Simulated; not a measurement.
System: hexagonal-diamond (lonsdaleite-type) C, space group P6_3/mmc, 4 atoms in the cell, relaxed with r2SCAN; unstrained, a = 2.503 Å, c = 4.169 Å (hexagonal axes). The cell is strained along x with the other two lengths held, and the atoms are relaxed again with r2SCAN. Points keep the names of the unstrained cell; those that the strain makes unlike carry their reduced coordinates. PBE, built-in PAW set, no spin polarisation, no spin-orbit coupling, 12×12×6 k mesh, 420 eV cutoff.

At 0 % the lowest conduction levels at the points plotted lie 4.51 eV (M (0 ½ 0)), 4.51 eV (M (½ ½ 0)/(½ 0 0)) and 4.99 eV (Γ) above the valence top at Γ.

> How does each level move from −5 % to +5.07 %?

M (0 ½ 0) falls by 2.98 eV, M (½ ½ 0)/(½ 0 0) goes from 4.15 through a maximum of 4.51 eV near 0 % to 4.46 eV and Γ goes from 4.47 through a maximum of 4.99 eV near 0 % to 4.13 eV. Unstrained, the M points are equivalent. At +5.07 % the lowest conduction level is 2.97 eV at M (0 ½ 0) and 4.46 eV at M (½ ½ 0)/(½ 0 0) above the valence top, a splitting of 1.48 eV, or 292 meV for each 1 % of strain on average.

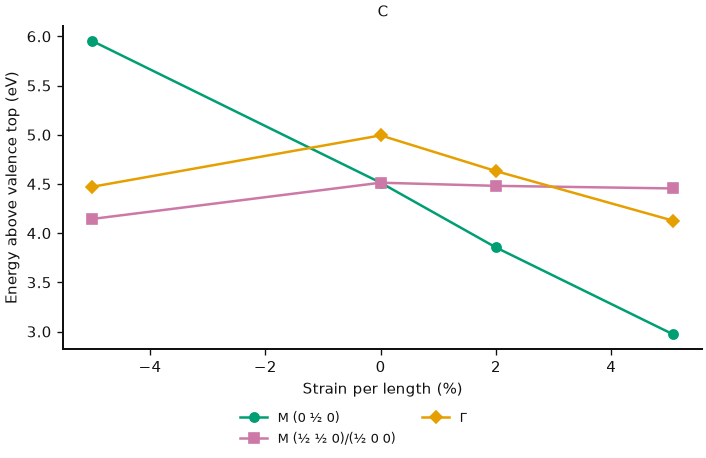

Lowest conduction level at each named k point, counted from the valence-band top at Γ.

| strain | M (0 ½ 0) (eV) | M (½ ½ 0)/(½ 0 0) (eV) | Γ (eV) |
| --- | --- | --- | --- |
| −5 % | 5.95 | 4.15 | 4.47 |
| 0 % | 4.51 | 4.51 | 4.99 |
| +2 % | 3.86 | 4.48 | 4.63 |
| +5.07 % | 2.97 | 4.46 | 4.13 |

The smallest gap over all k points computed is 2.77, 3.32, 3.35 and 2.97 eV in turn; it lies up to 1.37 eV under the lowest value plotted. The strain splits the twofold valence top at Γ, and levels count from its highest part. LDA, GGA and most meta-GGA functionals understate gaps. The cell was built by a generator and needn't be a form met in nature.

Run times: 4 timed runs behind this (PBE single point; inputs of 4 atoms) needed 0.64 to 2.2 s of wall time each, on 2 to 4 threads of Arm Neoverse V1 or Intel Xeon Platinum 8488C (Sapphire Rapids), where recorded. Launch command of the longest: `dft run input.yaml --threads 2 --pin off --max-ram 2211MiB --backend cpu --events-out ev --progress --plain --runs-dir out`. Some hosts were shared, and the program was a development build.
